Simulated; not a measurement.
This input was run:

```
crystal:
  lattice:
    - [0.0, 2.8475585081, 2.8475585081]
    - [2.8475585081, 0.0, 2.8475585081]
    - [2.8475585081, 2.8475585081, 0.0]
  atoms:
    - { symbol: Bi, position: [0.0, 0.0, 0.0] }
    - { symbol: F, position: [0.5, 0.5, 0.5] }
    - { symbol: F, position: [0.25, 0.25, 0.25] }
    - { symbol: F, position: [0.75, 0.75, 0.75] }
basis:
  ecutwfc: 420
  ecutrho_ratio: 4
kpoints:
  mp_grid: { grid: [10, 10, 10] }
  band_path:
    path:
      - [[0.0, 0.0, 0.0], [0.5, 0.0, 0.5], [0.625, 0.25, 0.625]]
      - [[0.375, 0.375, 0.75], [0.0, 0.0, 0.0], [0.5, 0.5, 0.5], [0.5, 0.25, 0.75], [0.5, 0.0, 0.5]]
    npoints: 14
hamiltonian:
  xc: pbesol
scf:
  occupations: { method: gaussian, width: 0.05 }
  n_extra_bands: 13
output:
  forces: true
  stress: true
  eigenvalues: true
  populations: true
  dos: { projected: true, de: 0.02, nscf_kmesh: { grid: [15, 15, 15] } }
  bader: false
  write_density: true
  write_potential: true
  elf: true
  volumetric_format: npy
```

Command:
```bash
dft run input.yaml --threads 4 --pin off --max-ram 4096MiB --backend cpu --events-out ev --progress --plain --runs-dir out
```

What will the band structure and density of states look like? The path is Γ–X–U|K–Γ–L–W–X.

An insulator. The gap along this path is 4.10 eV and indirect, from the valence-band top at W to the conduction-band bottom between Γ and X; the smallest direct gap is 4.23 eV, between Γ and X. The top valence level at W is a single band, not degenerate (spin aside). The direct gaps are 5.08 eV at X and 5.25 eV at L. By projected weight, the top eV of the valence band is F 2p almost alone; the bottom eV of the conduction band is Bi 6p (75 %) and F 2p (15 %).

Spin-orbit coupling is left out, which matters for Bi.

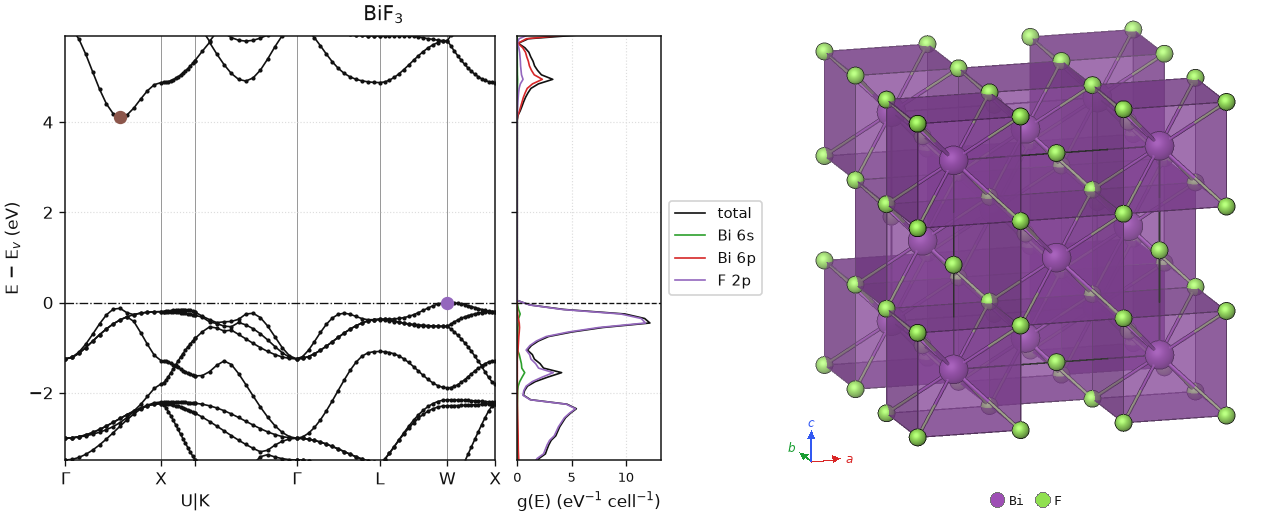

Band structure and density of states, beside the structure. Energies are counted from the top of the valence band. The partial curves are projected on Löwdin-orthogonalised atomic shells.

The PBEsol single point behind this (4 atoms in its input) took 6.4 s (wall time) on 4 threads (processor not recorded). The program was a development build.
